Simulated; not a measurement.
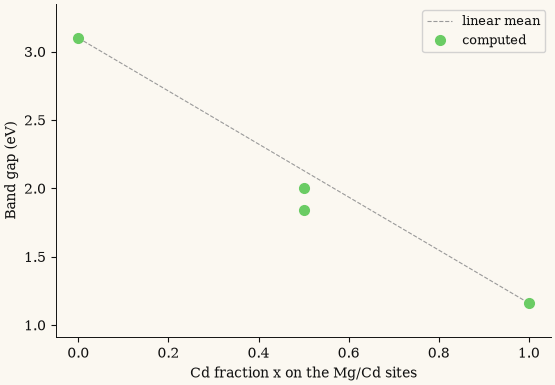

Band gap against composition for ordered alloys between MgTe (x = 0) and CdTe (x = 1) on the zincblende lattice, each cell relaxed with r2SCAN. Gaps are the smallest over the k points computed, and direct or indirect in the zone of each ordered cell. Method: r2SCAN, built-in PAW set, no spin polarisation, no spin-orbit coupling.

> How large is the bowing?

With b = (linear mean − gap)/[x(1 − x)], the cells give 1.2 eV for MgCdTe$_{2}$ (CuPt order) and 0.5 eV for MgCdTe$_{2}$ (CuAu order). All lie under the line between the end compounds.

| cell | x | atoms | space group | volume (Å³/atom) | gap (eV) | kind |
| --- | --- | --- | --- | --- | --- | --- |
| MgTe | 0.00 | 2 | F-43m | 33.80 | 3.10 | direct |
| MgCdTe$_{2}$ | 0.50 | 4 | R3m (CuPt order) | 34.51 | 1.84 | direct |
| MgCdTe$_{2}$ | 0.50 | 4 | P-4m2 (CuAu order) | 34.50 | 2.00 | direct |
| CdTe | 1.00 | 2 | F-43m | 35.29 | 1.16 | direct |

The end compounds differ by 1.4 % in lattice parameter (cube root of the volume). Small ordered cells aren't random alloys; their gaps depend on the ordering. CuPt order stacks the two kinds of atom in [111] layers, which folds L onto Γ and pushes the conduction edge down. Spin-orbit coupling is left out, which matters for Te. The PAW data sets were made with another functional. LDA, GGA and most meta-GGA functionals understate gaps. MgCdTe$_{2}$: the cell was built by a generator and needn't be a form met in nature. The usual form of MgTe is wurtzite or NiAs-type.

Run times: 4 timed runs behind this (r2SCAN single point; inputs of 2 to 4 atoms) needed 1.1 to 20 s of wall time each, on 2 to 4 threads of Arm Neoverse V1 or Intel Xeon 6975P-C (Granite Rapids), where recorded. Launch command of the longest: `dft run input.yaml --threads 2 --pin off --max-ram 2211MiB --backend cpu --events-out ev --progress --plain --runs-dir out`. Some hosts were shared with other jobs. The program was a development build.
